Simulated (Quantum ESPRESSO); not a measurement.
Run report: BAs, band-structure run (part 2 of 2)

BAs (2 atoms in the cell); Kohn-Sham DFT of a periodic cell, vdW-DF-cx, SG15 PBE 1.2, no spin polarisation (Quantum ESPRESSO 7.5); cutoff 952.4 eV, 8×8×8 k-mesh, fermi-dirac of 0.05 eV. The structure was made by swapping elements on the sites of another compound; it need not be a known phase.

### The program's output, continued
```
    -6.1566   0.9584   4.4703   6.6336   7.9589   9.7096  11.3376  12.1556
    14.0968

          k = 0.0000 0.1250 0.3750 (  2254 PWs)   bands (ev):

    -5.3979  -0.7516   5.2324   7.5367   8.0666   8.8750  10.0870  11.1449
    15.0548

          k = 0.0000 0.1250-0.5000 (  2278 PWs)   bands (ev):

    -4.9175  -1.5790   6.0945   6.9107   8.5601   8.9128   9.8384  10.0950
    15.8466

          k = 0.0000 0.2500 0.2500 (  2266 PWs)   bands (ev):

    -5.6330   0.9226   2.8542   7.1653   7.8364   8.9288  10.9338  12.2782
    15.8314

          k = 0.0000 0.2500 0.3750 (  2258 PWs)   bands (ev):

    -4.8916  -0.2391   3.0747   6.0437   8.0000   9.8483  10.1297  11.7635
    16.8158

          k = 0.0000 0.2500-0.5000 (  2244 PWs)   bands (ev):

    -4.4312  -0.9911   3.8368   4.8834   8.9137   9.1991  10.7459  10.9436
    17.1945

          k = 0.0000 0.3750 0.3750 (  2266 PWs)   bands (ev):

    -4.1925   0.2562   1.6833   4.1702   8.6834   9.9640  10.6944  11.8864
    17.0184

          k = 0.0000 0.3750-0.5000 (  2252 PWs)   bands (ev):

    -3.7791  -0.0222   2.0380   2.9678   9.3292   9.5286  11.4185  11.5024
    16.8670

          k = 0.0000-0.5000-0.5000 (  2216 PWs)   bands (ev):

    -3.4123   1.2784   1.2784   1.3403   9.5269   9.6822  11.7238  11.7238
    16.4758

          k = 0.1250 0.1250 0.1250 (  2253 PWs)   bands (ev):

    -6.5034   2.2771   4.7597   4.7597   8.1943  10.6760  12.1491  12.1491
    14.4517

          k = 0.1250 0.1250 0.2500 (  2263 PWs)   bands (ev):

    -5.9748   1.0648   4.3013   5.3531   9.1160   9.3065  10.8572  12.0408
    15.0125

          k = 0.1250 0.1250 0.3750 (  2257 PWs)   bands (ev):

    -5.2209  -0.5714   4.9425   6.3090   7.6787   9.2645  10.0411  11.6307
    15.9297

          k = 0.1250 0.1250-0.5000 (  2260 PWs)   bands (ev):

    -4.7460  -1.3824   5.7434   6.5773   7.3049   8.0232  10.8670  10.9384
    16.7402

          k = 0.1250 0.2500 0.2500 (  2258 PWs)   bands (ev):

    -5.4537   1.0312   3.0602   5.5144   7.7820  10.1797  10.3983  11.4925
    16.6961

          k = 0.1250 0.2500 0.3750 (  2254 PWs)   bands (ev):

    -4.7181  -0.0646   3.2311   6.1030   6.3892   9.1505  10.9121  11.4227
    17.5802

          k = 0.1250 0.2500-0.5000 (  2256 PWs)   bands (ev):

    -4.2640  -0.7961   3.9648   4.9817   7.3073   8.0437  11.2559  11.4069
    17.8617

          k = 0.1250 0.3750 0.3750 (  2257 PWs)   bands (ev):

    -4.0265   0.4245   1.8921   4.3135   7.1690   9.1423  10.8838  11.1980
    17.7321

          k = 0.1250 0.3750-0.5000 (  2256 PWs)   bands (ev):

    -3.6203   0.1696   2.2311   3.1324   7.9332   8.5940  10.9804  11.0432
    17.7624

          k = 0.1250-0.5000-0.5000 (  2272 PWs)   bands (ev):

    -3.2605   1.4880   1.4880   1.4985   8.3548   8.9793  10.6462  10.6462
    18.1055

          k = 0.2500 0.2500 0.2500 (  2256 PWs)   bands (ev):

    -4.9419   1.1390   3.6714   3.6714   7.1858   9.7792   9.7792  11.1783
    19.0102

          k = 0.2500 0.2500 0.3750 (  2270 PWs)   bands (ev):

    -4.2276   0.4219   3.3777   4.6532   5.8821   7.9355  10.0924  11.2555
    18.8720

          k = 0.2500 0.2500-0.5000 (  2248 PWs)   bands (ev):

    -3.7965  -0.2151   3.9624   4.8917   5.6029   6.6738  10.7084  10.7901
    18.8571

          k = 0.2500 0.3750 0.3750 (  2275 PWs)   bands (ev):

    -3.5624   0.9011   2.5113   4.6471   5.0365   7.6601   8.9234  10.5119
    18.9846

          k = 0.2500 0.3750-0.5000 (  2272 PWs)   bands (ev):

    -3.1807   0.7375   2.7802   3.5818   5.8221   6.8931   9.4283   9.5023
    19.4601

          k = 0.2500-0.5000-0.5000 (  2284 PWs)   bands (ev):

    -2.8437   1.9584   2.1096   2.1096   6.3323   7.5197   8.6112   8.6112
    19.9875

          k = 0.3750 0.3750 0.3750 (  2284 PWs)   bands (ev):

    -2.9513   1.5021   3.5035   3.5035   4.5524   6.9557   6.9557   9.0895
    20.1520

          k = 0.3750 0.3750-0.5000 (  2288 PWs)   bands (ev):

    -2.6168   1.6519   3.3586   3.8742   4.4314   5.6838   7.6294   7.8226
    20.8478

          k = 0.3750-0.5000-0.5000 (  2280 PWs)   bands (ev):

    -2.3194   2.6389   3.1045   3.1045   4.6855   6.0761   6.6083   6.6083
    21.5937

          k =-0.5000-0.5000-0.5000 (  2272 PWs)   bands (ev):

    -2.0500   3.1072   4.0257   4.0257   4.0257   5.3341   5.3341   5.3341
    22.2259

     the Fermi energy is     6.2202 ev

!    total energy              =     -18.10818303 Ry
     estimated scf accuracy    <          3.9E-12 Ry
     smearing contrib. (-TS)   =      -0.00063813 Ry
     internal energy E=F+TS    =     -18.10754490 Ry

     The total energy is F=E-TS. E is the sum of the following terms:
     one-electron contribution =       6.02247649 Ry
     hartree contribution      =       0.46687865 Ry
     xc contribution           =      -4.88666038 Ry
     ewald contribution        =     -19.71023966 Ry

     convergence has been achieved in   8 iterations

     Forces acting on atoms (cartesian axes, Ry/au):

     atom    1 type  1   force =     0.00000000    0.00000000    0.00000000
     atom    2 type  2   force =     0.00000000    0.00000000    0.00000000

     Total force =     0.000000     Total SCF correction =     0.000000

     Computing stress (Cartesian axis) and pressure

          total   stress  (Ry/bohr**3)                   (kbar)     P=     -147.76
  -0.00100446   0.00000000   0.00000000         -147.76        0.00        0.00
   0.00000000  -0.00100446   0.00000000            0.00     -147.76        0.00
   0.00000000   0.00000000  -0.00100446            0.00        0.00     -147.76

=------------------------------------------------------------------------------=
   JOB DONE.
=------------------------------------------------------------------------------=
```

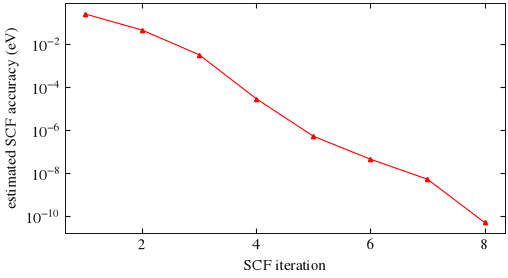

**Figure 1.** Convergence of the self-consistent field: estimated SCF accuracy against the iteration. The field takes 8 iterations in all.

This output came from the following input.

### Input
```
&CONTROL
  calculation = 'scf'
  prefix = 'pwscf'
  outdir = './tmp'
  pseudo_dir = './pseudo'
  tprnfor = .true.
  tstress = .true.
  disk_io = 'low'
/
&SYSTEM
  ibrav = 0
  nat = 2
  ntyp = 2
  ecutwfc = 70
  nbnd = 9
  input_dft = 'vdw-df-cx'
  occupations = 'smearing'
  smearing = 'fd'
  degauss = 0.00367493
/
&ELECTRONS
  conv_thr = 4d-10
  electron_maxstep = 120
  mixing_beta = 0.5
/
ATOMIC_SPECIES
B     10.8100 B_ONCV_PBE-1.2.upf
As    74.9216 As_ONCV_PBE-1.2.upf
CELL_PARAMETERS bohr
   6.1149024813    0.0000000000    0.0000000000
   0.0000000000    6.1149024813    0.0000000000
   0.0000000000    0.0000000000    6.1149024813
ATOMIC_POSITIONS bohr
B      0.0000000000    0.0000000000    0.0000000000
As     3.0574512407    3.0574512407    3.0574512407
K_POINTS automatic
8 8 8 0 0 0
```

### File bands.in
```
&CONTROL
  calculation = 'bands'
  prefix = 'pwscf'
  outdir = './tmp'
  pseudo_dir = './pseudo'
  disk_io = 'low'
  verbosity = 'high'
/
&SYSTEM
  ibrav = 0
  nat = 2
  ntyp = 2
  ecutwfc = 70
  nbnd = 9
  input_dft = 'vdw-df-cx'
  occupations = 'smearing'
  smearing = 'fd'
  degauss = 0.00367493
/
&ELECTRONS
  conv_thr = 1d-08
  electron_maxstep = 120
  mixing_beta = 0.5
  diago_full_acc = .true.
/
ATOMIC_SPECIES
B     10.8100 B_ONCV_PBE-1.2.upf
As    74.9216 As_ONCV_PBE-1.2.upf
CELL_PARAMETERS bohr
   6.1149024813    0.0000000000    0.0000000000
   0.0000000000    6.1149024813    0.0000000000
   0.0000000000    0.0000000000    6.1149024813
ATOMIC_POSITIONS bohr
B      0.0000000000    0.0000000000    0.0000000000
As     3.0574512407    3.0574512407    3.0574512407
K_POINTS crystal
60
 0.0000000000  0.0000000000  0.0000000000 1
 0.0000000000  0.0714285714  0.0000000000 1
 0.0000000000  0.1428571429  0.0000000000 1
 0.0000000000  0.2142857143  0.0000000000 1
 0.0000000000  0.2857142857  0.0000000000 1
 0.0000000000  0.3571428571  0.0000000000 1
 0.0000000000  0.4285714286  0.0000000000 1
 0.0000000000  0.5000000000  0.0000000000 1
 0.0714285714  0.5000000000  0.0000000000 1
 0.1428571429  0.5000000000  0.0000000000 1
 0.2142857143  0.5000000000  0.0000000000 1
 0.2857142857  0.5000000000  0.0000000000 1
 0.3571428571  0.5000000000  0.0000000000 1
 0.4285714286  0.5000000000  0.0000000000 1
 0.5000000000  0.5000000000  0.0000000000 1
 0.4545454545  0.4545454545  0.0000000000 1
 0.4090909091  0.4090909091  0.0000000000 1
 0.3636363636  0.3636363636  0.0000000000 1
 0.3181818182  0.3181818182  0.0000000000 1
 0.2727272727  0.2727272727  0.0000000000 1
 0.2272727273  0.2272727273  0.0000000000 1
 0.1818181818  0.1818181818  0.0000000000 1
 0.1363636364  0.1363636364  0.0000000000 1
 0.0909090909  0.0909090909  0.0000000000 1
 0.0454545455  0.0454545455  0.0000000000 1
 0.0000000000  0.0000000000  0.0000000000 1
 0.0357142857  0.0357142857  0.0357142857 1
 0.0714285714  0.0714285714  0.0714285714 1
 0.1071428571  0.1071428571  0.1071428571 1
 0.1428571429  0.1428571429  0.1428571429 1
 0.1785714286  0.1785714286  0.1785714286 1
 0.2142857143  0.2142857143  0.2142857143 1
 0.2500000000  0.2500000000  0.2500000000 1
 0.2857142857  0.2857142857  0.2857142857 1
 0.3214285714  0.3214285714  0.3214285714 1
 0.3571428571  0.3571428571  0.3571428571 1
 0.3928571429  0.3928571429  0.3928571429 1
 0.4285714286  0.4285714286  0.4285714286 1
 0.4642857143  0.4642857143  0.4642857143 1
 0.5000000000  0.5000000000  0.5000000000 1
 0.4545454545  0.5000000000  0.4545454545 1
 0.4090909091  0.5000000000  0.4090909091 1
 0.3636363636  0.5000000000  0.3636363636 1
 0.3181818182  0.5000000000  0.3181818182 1
 0.2727272727  0.5000000000  0.2727272727 1
 0.2272727273  0.5000000000  0.2272727273 1
 0.1818181818  0.5000000000  0.1818181818 1
 0.1363636364  0.5000000000  0.1363636364 1
 0.0909090909  0.5000000000  0.0909090909 1
 0.0454545455  0.5000000000  0.0454545455 1
 0.0000000000  0.5000000000  0.0000000000 1
 0.5000000000  0.5000000000  0.0000000000 1
 0.5000000000  0.5000000000  0.0625000000 1
 0.5000000000  0.5000000000  0.1250000000 1
 0.5000000000  0.5000000000  0.1875000000 1
 0.5000000000  0.5000000000  0.2500000000 1
 0.5000000000  0.5000000000  0.3125000000 1
 0.5000000000  0.5000000000  0.3750000000 1
 0.5000000000  0.5000000000  0.4375000000 1
 0.5000000000  0.5000000000  0.5000000000 1
```

Launched with:
```bash
OMP_NUM_THREADS=1 pw.x -in pw.in > pw.out
OMP_NUM_THREADS=1 pw.x -in bands.in > bands.out
```

### Summary

| quantity | value |
| --- | --- |
| outcome | converged |
| space group (tolerance 0.01 Å) | Pm-3m (221) |
| electrons treated | 8 |
| free energy | −246.3744 eV |
| Fermi energy of the self-consistent step | 6.220 eV |
| gap on the k-point mesh | none (metallic) |
| pressure | −14.78 GPa |
| largest force (length of the vector) | under 0.001 eV/Å |
| hardware | 1 thread of Intel Xeon (Granite Rapids), 12 GiB of memory available, shared host |
| wall time | 2.2 min |
| peak memory | 0.09 GiB |

Further notes kept with the run: potentials made for another functional. Points of doubt noted for this run: potentials made for another functional. The cell is under a tension of 14.8 GPa at this level, so it is not at its volume of zero pressure.
